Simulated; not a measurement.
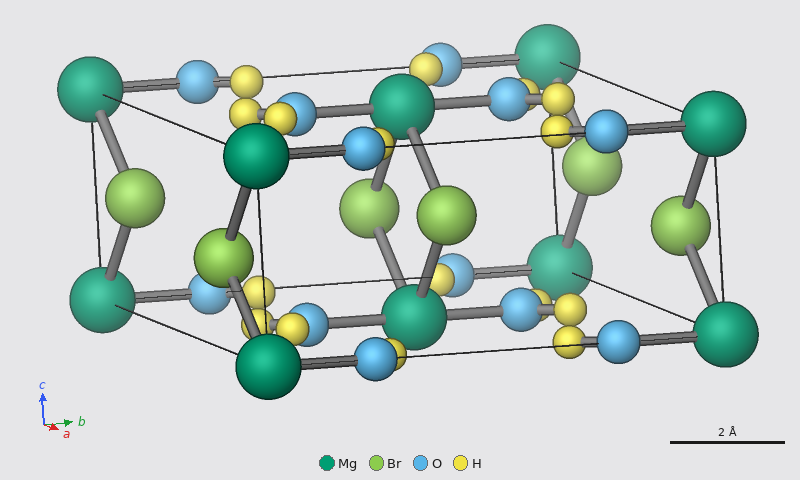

Drawn in the ball-and-stick manner and seen slightly off an axis. One conventional unit cell is framed, with atoms on its boundary repeated. Cell: a = 7.58 Å, b = 8.75 Å, c = 3.72 Å, α = 90.00°, β = 98.58°, γ = 90.00°.

The model is a generated cell, made by putting these elements into a known structure type (the compound may or may not exist in this form); its atoms and cell weren't optimised. A calculation with the program used it as input.

> What can be read from this drawing?

The solid is MgH$_{4}$Br$_{2}$O$_{2}$. The symmetry is that of C2/m (No. 12), on a base-centred monoclinic lattice. Content of the cell: 2 Mg, 8 H, 4 Br, 4 O (Z = 2). The coordination shell of Mg holds four Br and two O in a distorted octahedral arrangement (about 2.5 to 2.6 Å to Br, 2.0 Å to O). Each Br atom is coordinated by two Mg in a bent arrangement at about 2.5 to 2.6 Å. O is surrounded by two H and one Mg (about 1.0 Å to H, 2.0 Å to Mg). Each H atom is coordinated by one O at about 1.0 Å. The bonds build MgH4Br2O2 chains along [001].

Computational set-up: DFT, PAW plane waves, PBEsol, an energy cutoff of 420 eV, k-points about 0.24 Å⁻¹ apart, Fermi-Dirac smearing of 0.1 eV, no spin polarisation.

> Is it conducting or gapped at this level?

An insulator at this level, with a gap of 4.01 eV on the k-mesh.

> Predict the Bader charges.

Mg +1.70 e; H +0.59 e; Br -0.78 e; O -1.25 e.

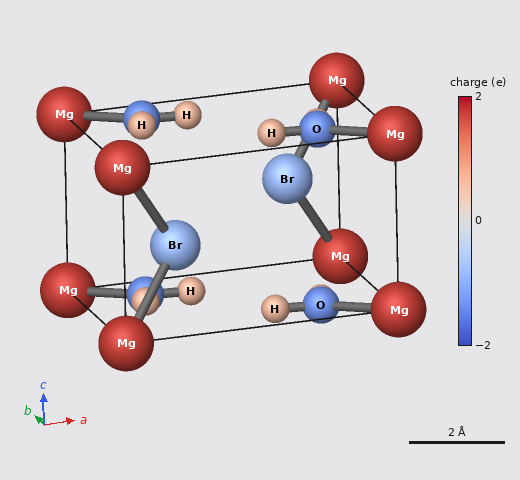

The atoms coloured by those charges. The run's cell of 9 atoms is drawn, so axes and origin can differ from the first picture.

> Does the calculation find this structure at rest?

No. The largest force is 0.90 eV/Å. The pressure is 1.0 GPa. The stress isn't hydrostatic: its largest component is 2.0 GPa in size.

Cost: the run behind this (9 atoms in its input) took 2.4 min of wall time on one thread (processor not recorded). The program was a development build.
